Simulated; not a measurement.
**ThTe: a failed or faulty run and its cure**

System: ThTe (2 atoms in the cell).
Method of the first run: DFT, PBE, plane waves, PAW, no spin polarisation.

The structure was built on a prototype by a generator; it need not be a known phase. Some settings of this run were made unusual or wrong on purpose. Text and figures count atoms from 1; the logs count them from 0 in places.

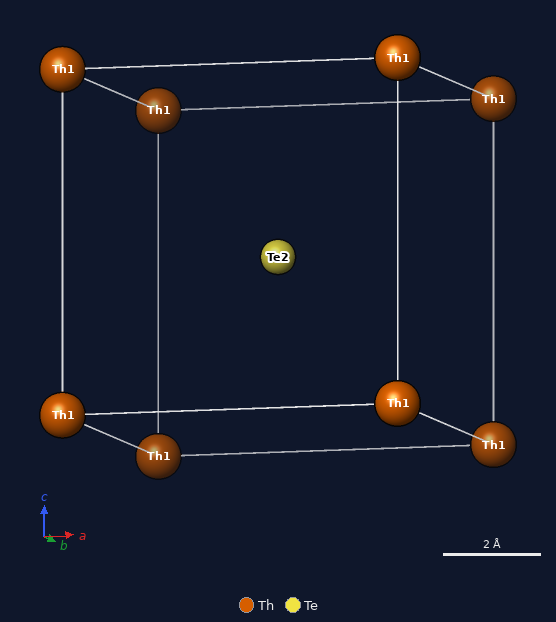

Figure 1. The structure as given in the input (ball-and-stick view of the cell of the calculation, seen at an oblique angle; atoms are numbered from 1 in the order of the input).

**Input file, the first run**
```yaml
crystal:
  lattice:
    - [7.23198306, 0.0, 0.0]
    - [0.0, 7.23198306, 0.0]
    - [0.0, 0.0, 7.23198306]
  atoms:
    - { symbol: Th, position: [0.0, 0.0, 0.0] }
    - { symbol: Te, position: [0.5, 0.5, 0.5] }
basis:
  ecutwfc: 420
  ecutrho_ratio: 4
kpoints:
  mp_grid: { grid: [6, 6, 6] }
hamiltonian:
  xc: pbe
scf:
  occupations: { method: gaussian, width: 0.05 }
  max_iter: 60
output:
  forces: true
  stress: true
```

Command:
```bash
dft run input.yaml --threads 4 --pin off --max-ram 6144MiB --backend cpu --events-out ev --progress --plain --runs-dir out
```

Hardware: 4 threads of AMD EPYC (Zen 3), 64 GiB of memory available, shared host.

**Output, shortened to warnings, some set-up lines, iterations and results (the first run)**
```
Basis set: ecut = 420 eV, 7441 PW (Γ), exchange–correlation on 100×100×100 points (8 copies of the dense FFT grid, shifted against one another)
Symmetry: 48 space group operations
k-points: 20 of 216
Initial density: superposition of atomic densities (neutral atoms: chi_scale 0, normalization atom), corrected by the library's trained network
[...]
SCF iter   1: F=—  HF=-20209.779002 eV  |F-HF|=—  |Δ(HF+E_count)|=         —  Δρ=2.51e-2  dr2=1.88e1  ethr=1.77e-3  ⟨swp⟩=3.0  Hψ=1200  notcnv=0
SCF iter   2: F=—  HF=-20212.875310 eV  |F-HF|=—  |Δ(HF+E_count)|=    3.10e0  Δρ=1.78e-1  dr2=3.27e2  ethr=1.77e-3  ⟨swp⟩=4.5  Hψ=2686  notcnv=0  recentre
SCF iter   3: F=—  HF=-20208.594540 eV  |F-HF|=—  |Δ(HF+E_count)|=    4.28e0  Δρ=2.35e-2  dr2=1.65e1  ethr=1.77e-3  ⟨swp⟩=3.2  Hψ=1241  notcnv=0
SCF iter   4: F=—  HF=-20207.222676 eV  |F-HF|=—  |Δ(HF+E_count)|=    1.37e0  Δρ=2.16e-2  dr2=1.39e1  ethr=1.77e-3  ⟨swp⟩=2.3  Hψ=778  notcnv=0
SCF iter   5: F=—  HF=-20209.067885 eV  |F-HF|=—  |Δ(HF+E_count)|=    1.85e0  Δρ=1.25e-1  dr2=2.04e2  ethr=1.77e-3  ⟨swp⟩=2.1  Hψ=790  notcnv=0  defer=74  recentre
[... 27 lines ...]
SCF iter  33: F=—  HF=-20205.225673 eV  |F-HF|=—  |Δ(HF+E_count)|=   1.43e-4  Δρ=4.19e-5  dr2=1.57e-5  ethr=1.23e-7  ⟨swp⟩=1.0  Hψ=582  notcnv=0  defer=18
SCF iter  34: F=—  HF=-20205.225674 eV  |F-HF|=—  |Δ(HF+E_count)|=   1.48e-6  Δρ=1.21e-5  dr2=1.34e-6  ethr=5.61e-8  ⟨swp⟩=1.0  Hψ=582  notcnv=0  defer=18
SCF iter  35: F=—  HF=-20205.225674 eV  |F-HF|=—  |Δ(HF+E_count)|=   6.67e-8  Δρ=1.23e-5  dr2=1.65e-6  ethr=4.79e-9  ⟨swp⟩=1.1  Hψ=590  notcnv=0  defer=18
SCF iter  36: F=-20205.225674 eV  HF=-20205.225674 eV  |F-HF|=1.12e-9  |Δ(HF+E_count)|=   7.56e-9  Δρ=5.04e-7  dr2=1.90e-9  ethr=1.35e-9  ⟨swp⟩=3.5  Hψ=1808  notcnv=0
SCF 1 converged in 36 iterations: F = -20205.225674 eV  dr2 = 1.90e-9
SCF converged after 36 iterations
Free energy (F): -20205.225674 eV
Harris-Foulkes:  -20205.225674 eV  (|F-HF|=1.12e-9)
Internal energy: -20205.174798 eV  (E = F + TS)
E sigma→0 (E₀):  -20205.200236 eV
Entropy (-TS):   -0.050876 eV (-25.438 meV/atom)
Fermi energy:    -1.179540 eV
--- Per-component energies (eV) ---
  E_band       = -608.750707
  E_kinetic    = 390.601878
  E_local      = -3447.241025  (includes V_loc(G=0)·N_el)
  E_nonlocal   = -136.831111
  E_hartree    = 1640.327071
  E_xc         = -497.644838
  E_vxc        = -260.803719  (∫ρ·V_xc dr)
  E_paw        = -16717.940526  (= ΣΔE_a)
  E_vpaw       = -435.127772  (= ΣTr[D̂ρ^β])
  E_aug_tail   = -0.000191  (compensation charges beyond the density's cutoff)
  E_ewald      = -1436.446057
  E_smearing   = -0.050876  (= −TS)
  E_closure    = 0.000000  (closes the sum)
  Σ components = -20205.225674   (vs F -20205.225674, Δ=0.00e0)
--- Forces (eV/Å), atoms counted from 1 ---
  atom   1  Th    -0.00000000     0.00000000     0.00000000
  atom   2  Te     0.00000000     0.00000000     0.00000000
  max |Σ_I F_I| component: 6.44e-29 eV/Å
--- Stress (GPa, compression-positive) ---
       -0.853365       0.000000       0.000000
       -0.000000      -0.853365       0.000000
        0.000000       0.000000      -0.853365
  P = ⅓ Tr σ = -0.8534 GPa (-8.534 kbar)
```

Q: What went wrong, and how is the input to be mended?

A: A setting was made wrong on purpose: a lattice typed in bohr (`crystal.lattice`). Numbers in bohr are read as ångström, so the cell is 1.89 times too large and the atoms hardly bond. The program still converged; that alone doesn't make its numbers results for the intended system.

A run of the same system that converges differs from this input as follows (lines with − go, lines with + come):
```diff
-    - [7.23198306, 0.0, 0.0]
-    - [0.0, 7.23198306, 0.0]
-    - [0.0, 0.0, 7.23198306]
+    - [3.8270006763, 0.0, 0.0]
+    - [0.0, 3.8270006763, 0.0]
+    - [0.0, 0.0, 3.8270006763]
-  max_iter: 60
+  eigenvalues: true
```

**Output, shortened to warnings, some set-up lines, iterations and results (the second run)**
```
Basis set: ecut = 420 eV, 1045 PW (Γ), exchange–correlation on 54×54×54 points (8 copies of the dense FFT grid, shifted against one another)
Symmetry: 48 space group operations
k-points: 20 of 216
Initial density: superposition of atomic densities (neutral atoms: chi_scale 0, normalization atom), corrected by the library's trained network
[...]
SCF iter   1: F=—  HF=-20215.860922 eV  |F-HF|=—  |Δ(HF+E_count)|=         —  Δρ=6.17e-3  dr2=1.90e-2  ethr=1.77e-3  ⟨swp⟩=5.5  Hψ=1633  notcnv=0
SCF iter   2: F=—  HF=-20215.857426 eV  |F-HF|=—  |Δ(HF+E_count)|=   3.50e-3  Δρ=3.40e-3  dr2=5.74e-3  ethr=6.80e-5  ⟨swp⟩=2.5  Hψ=784  notcnv=0  defer=4
SCF iter   3: F=—  HF=-20215.856540 eV  |F-HF|=—  |Δ(HF+E_count)|=   8.86e-4  Δρ=5.11e-4  dr2=1.36e-4  ethr=2.05e-5  ⟨swp⟩=2.2  Hψ=601  notcnv=0  defer=4
SCF iter   4: F=—  HF=-20215.856521 eV  |F-HF|=—  |Δ(HF+E_count)|=   1.88e-5  Δρ=1.55e-4  dr2=1.31e-5  ethr=4.86e-7  ⟨swp⟩=2.0  Hψ=608  notcnv=0  defer=4
SCF iter   5: F=—  HF=-20215.856544 eV  |F-HF|=—  |Δ(HF+E_count)|=   2.33e-5  Δρ=3.70e-5  dr2=3.88e-7  ethr=4.67e-8  ⟨swp⟩=2.1  Hψ=506  notcnv=0  defer=4
SCF iter   6: F=-20215.856544 eV  HF=-20215.856544 eV  |F-HF|=2.93e-8  |Δ(HF+E_count)|=   8.15e-8  Δρ=7.40e-6  dr2=1.98e-8  ethr=3.57e-10  ⟨swp⟩=7.5  Hψ=1903  notcnv=0
SCF 1 converged in 6 iterations: F = -20215.856544 eV  dr2 = 1.98e-8
SCF converged after 6 iterations
Free energy (F): -20215.856544 eV
Harris-Foulkes:  -20215.856544 eV  (|F-HF|=2.93e-8)
Internal energy: -20215.856544 eV  (E = F + TS)
E sigma→0 (E₀):  -20215.856544 eV
Fermi energy:    15.685714 eV
--- Per-component energies (eV) ---
  E_band       = -173.938510
  E_kinetic    = 407.964234
  E_local      = -1343.637223  (includes V_loc(G=0)·N_el)
  E_nonlocal   = -152.178596
  E_hartree    = 812.627066
  E_xc         = -514.537264
  E_vxc        = -283.846688  (∫ρ·V_xc dr)
  E_paw        = -16711.604972  (= ΣΔE_a)
  E_vpaw       = -427.488808  (= ΣTr[D̂ρ^β])
  E_aug_tail   = -0.000186  (compensation charges beyond the density's cutoff)
  E_ewald      = -2714.489603
  E_smearing   = -0.000000  (= −TS)
  E_closure    = 0.000000  (closes the sum)
  Σ components = -20215.856544   (vs F -20215.856544, Δ=0.00e0)
--- Forces (eV/Å), atoms counted from 1 ---
  atom   1  Th     0.00000000     0.00000000    -0.00000000
  atom   2  Te     0.00000000     0.00000000     0.00000000
  max |Σ_I F_I| component: 2.17e-30 eV/Å
--- Stress (GPa, compression-positive) ---
        1.428514       0.000000       0.000000
        0.000000       1.428514       0.000000
        0.000000       0.000000       1.428514
  P = ⅓ Tr σ = 1.4285 GPa (14.285 kbar)
```

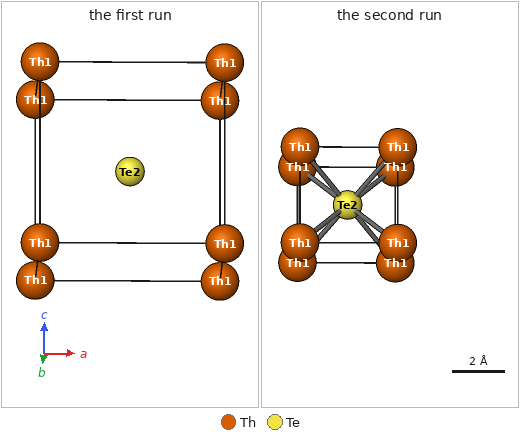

Figure 2. The two input geometries at one scale (ball-and-stick view of the cell of the calculation, seen at an oblique angle). The atoms keep their places relative to the cell (all moves are under 0.005 Å). The drawn cell changes as follows: a = b = c 7.232 → 3.827 Å (−47.1 %); the volume changes by −85.2 %. Among the contacts that change: Th1–Te2 6.263 → 3.314 Å.

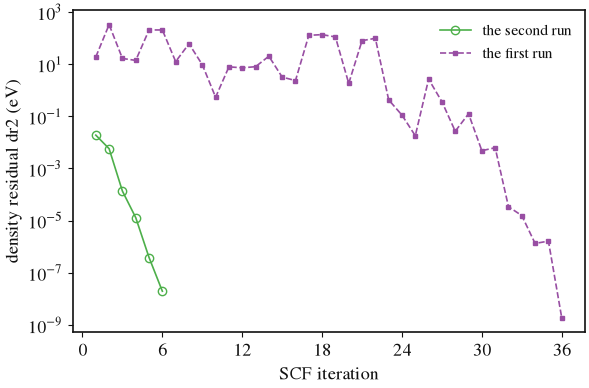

Figure 3. Convergence of the two runs: density residual dr2 against the SCF iteration. The second run takes 6 iterations in all, and the first run takes 36.

**The two runs side by side**

| quantity | the first run | the second run |
| --- | --- | --- |
| outcome | converged | converged |
| free energy per atom (eV) | −10102.6128 | −10107.9283 |
| energy per atom, smearing taken to zero (eV) | −10102.6001 | −10107.9283 |
| gap on the mesh (eV) | – | 0.00 |
| pressure (GPa) | −0.85 | 1.43 |
| volume per atom (Å³) | 189.12 | 28.02 |
| largest force (eV/Å) | 0.000 | 0.000 |
| SCF iterations | 36 | 6 |
| irreducible k-points | 20 | 20 |
| plane waves at Γ | 7441 | 1045 |
| wall time (shared host) | 13 s | 1.2 s |

With the same functional and potentials, the second run lies 5315.4 meV per atom lower. The pressure goes from −0.85 to 1.43 GPa. The volume per atom goes from 189.12 to 28.02 Å³. The SCF takes 6 iterations against 36. The plane waves at Γ go from 7441 to 1045.

Notes on the second run: Spin–orbit coupling is left out, which matters for Th.
